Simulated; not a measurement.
## Ir: geometry relaxation

The run: geometry relaxation of Ir (P6/mmm, 1 atom in the cell). Method and program: DFT, PBE, PAW with the program's default frozen-core files, scalar-relativistic, no spin polarisation.

The structure was built on a prototype by a generator; it need not be a known phase. Its volume is 0.60 times that of the source entry. It belongs to a series of runs on one base structure; here: simple_hexagonal relaxed under pressure, PAW files.

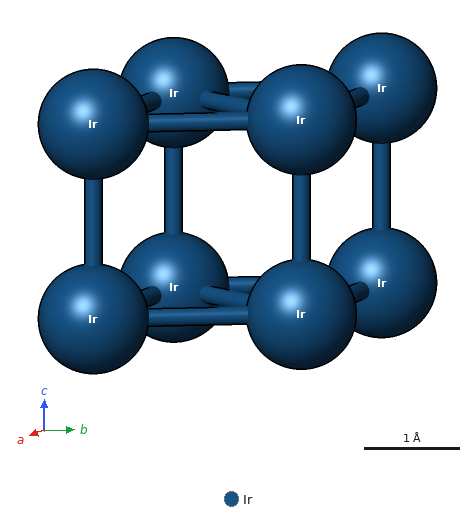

The input geometry (ball-and-stick view of the cell of the calculation, seen slightly off an axis). An atom can appear more than once, as a periodic image. Near neighbours in the periodic cell (some may lie outside the picture): Ir has 8 Ir at 2.08 to 2.21 Å.

Summary:

- outcome: converged
- space group (tolerance 0.01 Å): P6/mmm (191)
- electrons treated: 17
- free energy: −11926.7971 eV
- Fermi energy: 43.727 eV
- pressure: 629.94 GPa
- final volume: 8.99 Å³
- largest force (length of the vector) at the end: under 0.001 eV/Å
- final cell: a = 2.218 Å, b = 2.218 Å, c = 2.110 Å, α = 90.00°, β = 90.00°, γ = 120.00°
- hardware: 1 thread of Arm Neoverse V2, 112 GiB of memory available, shared host
- wall time: 20 s
- peak memory: 0.34 GiB

Remarks:

Spin–orbit coupling is left out, which matters for Ir. The cell was relaxed to the target pressure of the input; what is minimised is then the enthalpy E + pV.

The input:
```yaml
crystal:
  lattice:
    - [2.207963467, 0.0, 0.0]
    - [-1.1039817335, 1.912152453, 0.0]
    - [0.0, 0.0, 2.075485659]
  atoms:
    - { symbol: Ir, position: [0.0, 0.0, 0.0] }
kpoints:
  mp_grid: { grid: [20, 20, 18] }
scf:
  occupations: { method: fermi_dirac, width: 0.05 }
hamiltonian:
  xc: pbe
  pseudopotentials: { kind: paw }
output:
  forces: true
  stress: true
  eigenvalues: true
  write_density: true
  write_potential: true
  elf: true
  volumetric_format: npy
relax:
  f_tol: 0.005
  max_steps: 40
  cell: { p_target: 630.0, stress_tol: 0.315 }
```

Launched with:
```bash
dft run input.yaml --threads 1 --pin off --max-ram 3584MiB --backend cpu --events-out ev --progress --plain --runs-dir out
```

The program's output:
```
Engine: dft, aarch64-unknown-linux-gnu
Pseudopotentials: kind: paw
Pseudopotential: Ir, paw, valence charge 17, recommended cutoff 420 eV (normal), Ir.paw
Functional definition: PBE
  parameter kappa = 0.804
  parameter beta = 0.06672455060314922
  exchange = pbe_x(kappa = kappa, mu = beta*pi^2/3)
  correlation = pbe_c(beta = beta)
Crystal: 1 atoms, lattice volume = 8.763 Å³
Basis set: ecut = 420 eV, 163 PW (Γ), exchange–correlation on 30×30×30 points (8 copies of the dense FFT grid, shifted against one another)
Bands: 13, of which v1, the nominal top of the filled ones, is band 9 counted from 1 (8 counted from 0)
Symmetry: 24 space group operations
Space group: P6/mmm (ITA 191), of the structure as read, at distance tolerance 2.1e-5 Å
k-points: 440 of 7200
Non-local potential: Ir, projectors of the file, l = 0: 3, l = 1: 2, l = 2: 2, l = 3: 1
PAW form: soft (Blöchl's): semilocal exchange-correlation on the pseudo side does not see the compensation charge
PAW one-centre angular grid: Ir, 590 points (default); XC on 64 Gauss nodes
Initial density: superposition of atomic densities (neutral atoms: chi_scale 0, normalization atom), corrected by the library's trained network
Initial wavefunctions: pseudopotential atomic-orbital guess
Functional: x = pbe(κ = 0.804, μ = 0.2195149727645171), c = pbe(β = 0.06672455060314922)
SCF iter   1: F=—  HF=-11925.851309 eV  |F-HF|=—  |Δ(HF+E_count)|=         —  Δρ=4.41e-2  dr2=8.41e-2  ethr=1.77e-3  ⟨swp⟩=5.9  Hψ=33041  notcnv=0
preconditioner: auto → none  [metal: Δε(μ)=0.015 eV  Ē_g=21.476 eV  σ=0.050 eV  W_gap=0.08  n_scr=2 (ndim 8)  ℏωp=37.6 eV  f_vac=0.000  D(μ)=0.65/eV (n_scr^D=8)  sad-step TF]
SCF iter   2: F=—  HF=-11925.852649 eV  |F-HF|=—  |Δ(HF+E_count)|=   1.34e-3  Δρ=2.45e-2  dr2=2.82e-2  ethr=4.95e-4  ⟨swp⟩=2.0  Hψ=10689  notcnv=0  defer=131
SCF iter   3: F=—  HF=-11925.837145 eV  |F-HF|=—  |Δ(HF+E_count)|=   1.55e-2  Δρ=1.74e-3  dr2=1.10e-4  ethr=1.66e-4  ⟨swp⟩=2.4  Hψ=9744  notcnv=0  defer=172
SCF iter   4: F=—  HF=-11925.837149 eV  |F-HF|=—  |Δ(HF+E_count)|=   3.72e-6  Δρ=7.09e-4  dr2=3.24e-5  ethr=6.45e-7  ⟨swp⟩=2.1  Hψ=9259  notcnv=0  defer=171
SCF iter   5: F=—  HF=-11925.837135 eV  |F-HF|=—  |Δ(HF+E_count)|=   1.39e-5  Δρ=9.45e-5  dr2=4.53e-7  ethr=1.90e-7  ⟨swp⟩=2.4  Hψ=8338  notcnv=0  defer=171
SCF iter   6: F=-11925.837135 eV  HF=-11925.837135 eV  |F-HF|=1.41e-9  |Δ(HF+E_count)|=   8.78e-8  Δρ=1.04e-5  dr2=2.45e-9  ethr=5.88e-10  ⟨swp⟩=10.6  Hψ=38988  notcnv=0
SCF 1 converged in 6 iterations: F = -11925.837135 eV  dr2 = 2.45e-9
  greatest PAW one-centre occupation: 1.016 electrons in one spin orbital (limit 2), on the Ir atom at site 0 (counted from 0), in its partial waves of l = 1
relax step   1: F+E_penalty+E_count = -11925.83713459 eV  Δ(F+E_penalty+E_count) = +0.000e0 eV  max|allowed force component| = 0.000e0 eV/Å  Δτ_max = 0.0000 Å  P = +698.436 GPa  Ω = 8.763 Å³  (6 SCF iters, dr2 threshold 1.00e-7 eV, accepted)
Crystal: 1 atoms, lattice volume = 9.498 Å³
Basis set: ecut = 420 eV, 199 PW (Γ), exchange–correlation on 30×30×30 points (8 copies of the dense FFT grid, shifted against one another)
Initial density: handed on by an earlier stage of this run
Initial wavefunctions: those handed on with the density
iter 1 solved again at ethr=6.31e-5 eV; its pass at ethr=3.10e-3 eV (dr2=1.07e-2 eV) is discarded
SCF iter   1: F=—  HF=-11928.553440 eV  |F-HF|=—  |Δ(HF+E_count)|=         —  Δρ=1.19e-2  dr2=1.09e-2  ethr=6.31e-5  ⟨swp⟩=1.0  Hψ=40317  notcnv=0
preconditioner: auto → none  [metal: Δε(μ)=0.009 eV  Ē_g=20.124 eV  σ=0.050 eV  W_gap=0.05  n_scr=2 (ndim 8)  ℏωp=36.1 eV  f_vac=0.000  D(μ)=0.76/eV (n_scr^D=8)]
SCF iter   2: F=—  HF=-11928.550940 eV  |F-HF|=—  |Δ(HF+E_count)|=   2.50e-3  Δρ=2.40e-3  dr2=2.87e-4  ethr=6.31e-5  ⟨swp⟩=2.4  Hψ=10058  notcnv=0
SCF iter   3: F=—  HF=-11928.551362 eV  |F-HF|=—  |Δ(HF+E_count)|=   4.22e-4  Δρ=6.78e-4  dr2=1.37e-5  ethr=1.69e-6  ⟨swp⟩=2.4  Hψ=8817  notcnv=0
SCF iter   4: F=—  HF=-11928.551426 eV  |F-HF|=—  |Δ(HF+E_count)|=   6.40e-5  Δρ=9.96e-5  dr2=4.47e-7  ethr=8.06e-8  ⟨swp⟩=2.2  Hψ=8263  notcnv=0
SCF iter   5: F=-11928.551426 eV  HF=-11928.551426 eV  |F-HF|=2.36e-9  |Δ(HF+E_count)|=   9.86e-9  Δρ=3.05e-5  dr2=2.17e-8  ethr=5.88e-10  ⟨swp⟩=8.9  Hψ=36578  notcnv=0
SCF 2 converged in 5 iterations: F = -11928.551426 eV  dr2 = 2.17e-8
  greatest PAW one-centre occupation: 1.009 electrons in one spin orbital (limit 2), on the Ir atom at site 0 (counted from 0), in its partial waves of l = 1
relax step   2: F+E_penalty+E_count = -11928.55142594 eV  Δ(F+E_penalty+E_count) = -2.714e0 eV  max|allowed force component| = 0.000e0 eV/Å  Δτ_max = 0.0000 Å  P = +504.190 GPa  Ω = 9.498 Å³  energy of the carried Pulay correction = -1.123e-3 eV  (5 SCF iters, dr2 threshold 1.00e-7 eV, rejected (line search))
Crystal: 1 atoms, lattice volume = 9.014 Å³
Basis set: ecut = 420 eV, 187 PW (Γ), exchange–correlation on 30×30×30 points (8 copies of the dense FFT grid, shifted against one another)
iter 1 solved again at ethr=1.85e-5 eV; its pass at ethr=3.10e-3 eV (dr2=3.15e-3 eV) is discarded
SCF iter   1: F=—  HF=-11926.885291 eV  |F-HF|=—  |Δ(HF+E_count)|=         —  Δρ=7.08e-3  dr2=3.58e-3  ethr=1.85e-5  ⟨swp⟩=1.2  Hψ=40888  notcnv=0
preconditioner: auto → none  [metal: Δε(μ)=0.016 eV  Ē_g=20.982 eV  σ=0.050 eV  W_gap=0.08  n_scr=2 (ndim 8)  ℏωp=37.1 eV  f_vac=0.000  D(μ)=0.60/eV (n_scr^D=8)]
SCF iter   2: F=—  HF=-11926.884561 eV  |F-HF|=—  |Δ(HF+E_count)|=   7.30e-4  Δρ=1.39e-3  dr2=9.81e-5  ethr=1.85e-5  ⟨swp⟩=2.4  Hψ=8590  notcnv=0
SCF iter   3: F=—  HF=-11926.884741 eV  |F-HF|=—  |Δ(HF+E_count)|=   1.80e-4  Δρ=3.67e-4  dr2=3.64e-6  ethr=5.77e-7  ⟨swp⟩=2.5  Hψ=8957  notcnv=0
SCF iter   4: F=—  HF=-11926.884763 eV  |F-HF|=—  |Δ(HF+E_count)|=   2.24e-5  Δρ=5.38e-5  dr2=1.02e-7  ethr=2.14e-8  ⟨swp⟩=2.1  Hψ=8583  notcnv=0
SCF iter   5: F=—  HF=-11926.884764 eV  |F-HF|=—  |Δ(HF+E_count)|=   1.09e-6  Δρ=1.53e-5  dr2=5.14e-9  ethr=6.02e-10  ⟨swp⟩=2.6  Hψ=8981  notcnv=0
SCF iter   6: F=-11926.884764 eV  HF=-11926.884764 eV  |F-HF|=1.29e-10  |Δ(HF+E_count)|=  7.80e-10  Δρ=2.21e-6  dr2=1.63e-10  ethr=2.33e-12  ⟨swp⟩=7.3  Hψ=28874  notcnv=0
the search or the solves at the SCF's close seem to have found levels that the self-consistency loop had missed (the run counts 1). By its estimate they hold under 1e-12 electrons; where the run keeps them, the occupations were computed again with them
SCF 3 converged in 6 iterations: F = -11926.884764 eV  dr2 = 1.63e-10
  greatest PAW one-centre occupation: 1.013 electrons in one spin orbital (limit 2), on the Ir atom at site 0 (counted from 0), in its partial waves of l = 1
relax step   3: F+E_penalty+E_count = -11926.88476427 eV  Δ(F+E_penalty+E_count) = -1.048e0 eV  max|allowed force component| = 0.000e0 eV/Å  Δτ_max = 0.0000 Å  P = +623.709 GPa  Ω = 9.014 Å³  energy of the carried Pulay correction = -3.966e-4 eV  (6 SCF iters, accepted)
Crystal: 1 atoms, lattice volume = 8.993 Å³
iter 1 solved again at ethr=7.52e-8 eV; its pass at ethr=3.10e-3 eV (dr2=1.28e-5 eV) is discarded
SCF iter   1: F=—  HF=-11926.800390 eV  |F-HF|=—  |Δ(HF+E_count)|=         —  Δρ=3.71e-4  dr2=9.75e-6  ethr=7.52e-8  ⟨swp⟩=2.1  Hψ=37233  notcnv=0
preconditioner: auto → none  [metal: Δε(μ)=0.002 eV  Ē_g=21.016 eV  σ=0.050 eV  W_gap=0.01  n_scr=2 (ndim 8)  ℏωp=37.1 eV  f_vac=0.000  D(μ)=0.60/eV (n_scr^D=8)]
SCF iter   2: F=—  HF=-11926.800387 eV  |F-HF|=—  |Δ(HF+E_count)|=   3.48e-6  Δρ=7.80e-5  dr2=2.95e-7  ethr=5.73e-8  ⟨swp⟩=2.5  Hψ=8305  notcnv=0
SCF iter   3: F=-11926.800387 eV  HF=-11926.800387 eV  |F-HF|=5.86e-8  |Δ(HF+E_count)|=   3.94e-7  Δρ=2.03e-5  dr2=1.13e-8  ethr=5.88e-10  ⟨swp⟩=8.9  Hψ=36641  notcnv=0
SCF 4 converged in 3 iterations: F = -11926.800387 eV  dr2 = 1.13e-8
relax step   4: F+E_penalty+E_count = -11926.80038714 eV  Δ(F+E_penalty+E_count) = +8.438e-2 eV  max|allowed force component| = 0.000e0 eV/Å  Δτ_max = 0.0000 Å  P = +629.739 GPa  Ω = 8.993 Å³  energy of the carried Pulay correction = -3.630e-4 eV  (3 SCF iters, dr2 threshold 1.00e-7 eV, accepted)
Crystal: 1 atoms, lattice volume = 8.992 Å³
iter 1 solved again at ethr=3.51e-10 eV; its pass at ethr=3.10e-3 eV (dr2=5.97e-8 eV) is discarded
SCF iter   1: F=—  HF=-11926.796813 eV  |F-HF|=—  |Δ(HF+E_count)|=         —  Δρ=3.56e-5  dr2=6.06e-8  ethr=3.51e-10  ⟨swp⟩=2.1  Hψ=36739  notcnv=0
preconditioner: auto → none  [metal: Δε(μ)=0.002 eV  Ē_g=21.017 eV  σ=0.050 eV  W_gap=0.01  n_scr=2 (ndim 8)  ℏωp=37.2 eV  f_vac=0.000  D(μ)=0.60/eV (n_scr^D=8)]
SCF iter   2: F=-11926.796812 eV  HF=-11926.796812 eV  |F-HF|=2.30e-8  |Δ(HF+E_count)|=   1.19e-6  Δρ=1.43e-5  dr2=6.52e-9  ethr=3.51e-10  ⟨swp⟩=8.7  Hψ=32640  notcnv=0
SCF 5 converged in 2 iterations: F = -11926.796812 eV  dr2 = 6.52e-9
relax step   5: F+E_penalty+E_count = -11926.79681196 eV  Δ(F+E_penalty+E_count) = +3.575e-3 eV  max|allowed force component| = 0.000e0 eV/Å  Δτ_max = 0.0000 Å  P = +629.990 GPa  Ω = 8.992 Å³  energy of the carried Pulay correction = -3.615e-4 eV  (2 SCF iters, dr2 threshold 1.00e-7 eV, accepted)
Initial wavefunctions: pseudopotential atomic-orbital guess (no wavefunctions were taken with the density)
iter 1 solved again at ethr=9.01e-9 eV; its pass at ethr=3.10e-3 eV (dr2=1.53e-6 eV) is discarded
SCF iter   1: F=—  HF=-11926.797138 eV  |F-HF|=—  |Δ(HF+E_count)|=         —  Δρ=1.48e-4  dr2=2.53e-7  ethr=9.01e-9  ⟨swp⟩=3.6  Hψ=48414  notcnv=0
SCF iter   2: F=—  HF=-11926.797137 eV  |F-HF|=—  |Δ(HF+E_count)|=   8.96e-7  Δρ=7.08e-5  dr2=5.10e-8  ethr=1.49e-9  ⟨swp⟩=2.6  Hψ=9372  notcnv=0
SCF iter   3: F=—  HF=-11926.797138 eV  |F-HF|=—  |Δ(HF+E_count)|=   1.36e-7  Δρ=6.13e-6  dr2=9.99e-10  ethr=3.00e-10  ⟨swp⟩=2.1  Hψ=6488  notcnv=0
SCF iter   4: F=-11926.797138 eV  HF=-11926.797138 eV  |F-HF|=6.91e-11  |Δ(HF+E_count)|=  9.40e-10  Δρ=1.57e-6  dr2=4.21e-11  ethr=2.33e-12  ⟨swp⟩=7.1  Hψ=26746  notcnv=0
SCF 6 converged in 4 iterations: F = -11926.797138 eV  dr2 = 4.21e-11
relax step   6: F+E_penalty+E_count = -11926.79713754 eV  Δ(F+E_penalty+E_count) = -3.256e-4 eV  max|allowed force component| = 0.000e0 eV/Å  Δτ_max = 0.0000 Å  P = +629.940 GPa  Ω = 8.992 Å³  stress off target by 6.05e-2 GPa  SCF on the basis re-selected at this cell (its energy is not comparable with the rows above)  (4 SCF iters)
```

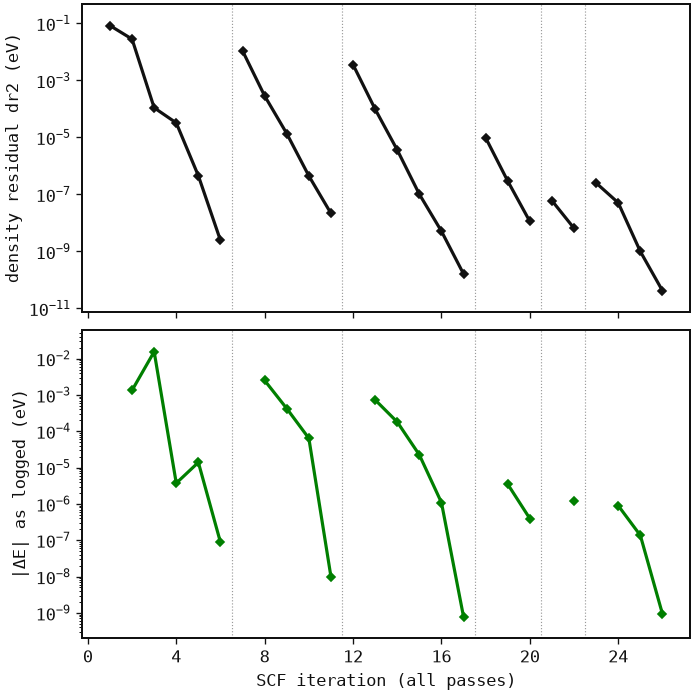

Convergence of the self-consistent field: density residual dr2 and size of the energy change against the SCF iteration. The dotted lines part the SCF passes of the relaxation: geometry steps, rejected trials and re-solves on a re-selected basis. The 6 passes take 2 to 6 iterations each, 26 in all.

```
basis re-selected at this cell: Δ(F+E_penalty+E_count) = -3.256e-4 eV, ΔP = -0.050 GPa vs the last step (what re-selecting the basis moved, of the pressure what is left beyond the Pulay correction that the steps carried, after the strain that the cell walked since its last selection, with what the two solves' SCF thresholds leave and, on support functions, any second-order correction that the steps lacked; it is no measure of the basis error at this ecutwfc). This SCF's stress stands 6.05e-2 GPa from its target on what of the cell is left free (relax.cell.stress_tol is 3.15e-1 GPa) and its largest allowed force component is 0.00e0 eV/Å (relax.f_tol is 5.00e-3 eV/Å): within both
SCF converged after 4 iterations
Free energy (F): -11926.797138 eV
Harris-Foulkes:  -11926.797138 eV  (|F-HF|=6.91e-11)
Internal energy: -11926.792306 eV  (E = F + TS)
E sigma→0 (E₀):  -11926.794722 eV
Entropy (-TS):   -0.004832 eV (-4.832 meV/atom)
Fermi energy:    43.727464 eV
--- Per-component energies (eV) ---
  E_band       = 179.752563
  E_kinetic    = 665.314761
  E_local      = -594.292273  (includes V_loc(G=0)·N_el)
  E_nonlocal   = 82.774709
  E_hartree    = 291.017208
  E_xc         = -278.992767
  E_vxc        = -314.912280  (∫ρ·V_xc dr)
  E_paw        = -9230.656896  (= ΣΔE_a)
  E_vpaw       = -241.166694  (= ΣTr[D̂ρ^β])
  E_aug_tail   = 0.000058  (compensation charges beyond the density's cutoff)
  E_ewald      = -2861.957105
  E_smearing   = -0.004832  (= −TS)
  E_closure    = 0.000000  (closes the sum)
  Σ components = -11926.797138   (vs F -11926.797138, Δ=0.00e0)
--- Forces (eV/Å), atoms counted from 1 ---
  atom   1  Ir     0.00000000     0.00000000     0.00000000
  max |Σ_I F_I| component: 0.00e0 eV/Å
--- Stress (GPa, compression-positive) ---
      629.940642       0.000000       0.000000
        0.000000     629.940642       0.000000
        0.000000       0.000000     629.939519
  P = ⅓ Tr σ = 629.9403 GPa (6299.403 kbar)
--- Band table (eV; the first three rows and the last of 440) ---
  k-point 0: bands = ["-51.0931", "-6.1513", "-6.1513", "-6.1181", "28.0805", "30.2947", "36.4864", "36.4864", "47.3376", "47.3376", "55.6974", "62.1619", "69.9990"]
  k-point 1: bands = ["-51.0780", "-6.2751", "-6.1390", "-6.1390", "28.2395", "30.5748", "36.5270", "36.5270", "47.0366", "47.0366", "55.7811", "61.4317", "70.5674"]
  k-point 2: bands = ["-51.0342", "-6.7153", "-6.1034", "-6.1034", "28.6312", "31.4537", "36.6455", "36.6455", "46.2285", "46.2285", "56.0301", "59.7442", "72.1803"]
  k-point 439: bands = ["-49.9275", "-9.5534", "-8.7769", "-8.3706", "30.7731", "31.8205", "38.0886", "39.8250", "49.2700", "58.4610", "62.9452", "64.1950", "65.5719"]
--- Relaxed structure (5 steps of the walk, 4 accepted, 1 SCFs on fresh bases) ---
  F+E_penalty+E_count = -11926.79713754 eV   max|allowed force component| = 0.000e0 eV/Å   (the final SCF, on the basis selected at the relaxed cell)
  cell:  # Å, volume = 8.9916 Å³
    - [2.2183296200628675, 0.0, 0.0]
    - [-1.1091648100314337, 1.921129804941925, 0.0]
    - [0.0, 0.0, 2.109871894532598]
  atoms:
    - { symbol: Ir, position: [0.0, 0.0, 0.0] }
```

File rho_z.tsv:
```
# z_ang	rho[e/angstrom^3]
# format = dft-planar-average/11
# lattice	2.218329620	0.000000000	0.000000000
# lattice	-1.109164810	1.921129805	0.000000000
# lattice	0.000000000	0.000000000	2.109871895
# sites	1
# site	77	0.000000000	0.000000000	0.000000000
0.000000	3.363161e0
0.140658	3.242776e0
0.281316	2.868421e0
0.421974	2.274026e0
0.562633	1.616175e0
0.703291	1.084612e0
0.843949	7.701998e-1
0.984607	6.420485e-1
1.125265	6.420485e-1
1.265923	7.701998e-1
1.406581	1.084612e0
1.547239	1.616175e0
1.687898	2.274026e0
1.828556	2.868421e0
1.969214	3.242776e0
```

File v_z.tsv:
```
# z_ang	v_es[eV]	v_tot[eV]
# format = dft-planar-average/11
# xc	pbe
# density_cutoff_ev	1680
# datasets	Ir=:simpson_from_first_knot:soft
# lattice	2.218329620	0.000000000	0.000000000
# lattice	-1.109164810	1.921129805	0.000000000
# lattice	0.000000000	0.000000000	2.109871895
# sites	1
# site	77	0.000000000	0.000000000	0.000000000
0.000000	4.245205e0	-1.707668e1
0.140658	5.462097e0	-1.562108e1
0.281316	8.903786e0	-1.137940e1
0.421974	1.407451e1	-4.851140e0
0.562633	2.032663e1	3.194988e0
0.703291	2.673776e1	1.140686e1
0.843949	3.198986e1	1.801730e1
0.984607	3.486367e1	2.137503e1
1.125265	3.486367e1	2.137503e1
1.265923	3.198986e1	1.801730e1
1.406581	2.673776e1	1.140686e1
1.547239	2.032663e1	3.194988e0
1.687898	1.407451e1	-4.851140e0
1.828556	8.903786e0	-1.137940e1
1.969214	5.462097e0	-1.562108e1
```

Trajectory as extended XYZ (Å, eV, eV/Å), 6 frames, from step=1 to step=6:
```
1
Lattice="2.2080 0.0000 0.0000 -1.1040 1.9122 0.0000 0.0000 0.0000 2.0755" Properties=species:S:1:pos:R:3:forces:R:3 step=1 energy=-11925.83713 pressure_GPa=698.44
Ir    0.0000    0.0000    0.0000    0.0000   0.0000   0.0000
1
Lattice="2.2448 0.0000 0.0000 -1.1224 1.9440 0.0000 0.0000 0.0000 2.1764" Properties=species:S:1:pos:R:3:forces:R:3 step=2 energy=-11928.55143 pressure_GPa=504.19 accepted=F
Ir    0.0000    0.0000    0.0000    0.0000   0.0000   0.0000
1
Lattice="2.2193 0.0000 0.0000 -1.1097 1.9220 0.0000 0.0000 0.0000 2.1133" Properties=species:S:1:pos:R:3:forces:R:3 step=3 energy=-11926.88476 pressure_GPa=623.71
Ir    0.0000    0.0000    0.0000    0.0000   0.0000   0.0000
1
Lattice="2.2183 0.0000 0.0000 -1.1092 1.9211 0.0000 0.0000 0.0000 2.1101" Properties=species:S:1:pos:R:3:forces:R:3 step=4 energy=-11926.80039 pressure_GPa=629.74
Ir    0.0000    0.0000    0.0000    0.0000   0.0000   0.0000
1
Lattice="2.2183 0.0000 0.0000 -1.1092 1.9211 0.0000 0.0000 0.0000 2.1099" Properties=species:S:1:pos:R:3:forces:R:3 step=5 energy=-11926.79681 pressure_GPa=629.99
Ir    0.0000    0.0000    0.0000    0.0000   0.0000   0.0000
1
Lattice="2.2183 0.0000 0.0000 -1.1092 1.9211 0.0000 0.0000 0.0000 2.1099" Properties=species:S:1:pos:R:3:forces:R:3 step=6 energy=-11926.79714 pressure_GPa=629.94
Ir    0.0000    0.0000    0.0000    0.0000   0.0000   0.0000
```

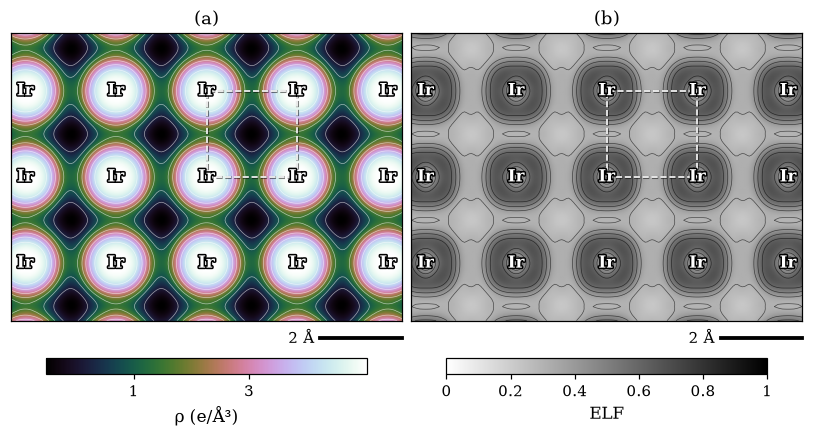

(a) valence electron density; (b) electron localisation function on the (010) plane of the conventional cell. Atoms in the plane: Ir. Ir–Ir (2.11 Å): ρ at the midpoint is about 1.3 e/Å³; the ELF is about 0.30 at the midpoint; no shared electron pair. Ir–Ir (2.22 Å): the density is about 1.1 e/Å³ at the midpoint; the ELF is about 0.30 at the midpoint; no shared electron pair. Away from the nuclei the density in this plane falls to 0.44 e/Å³ at its lowest. The strong features right at Ir lie inside the PAW spheres (semicore, d or f shells) and say nothing about bonding. In a PAW calculation such maps are meaningful between the atoms, not at the nuclei.
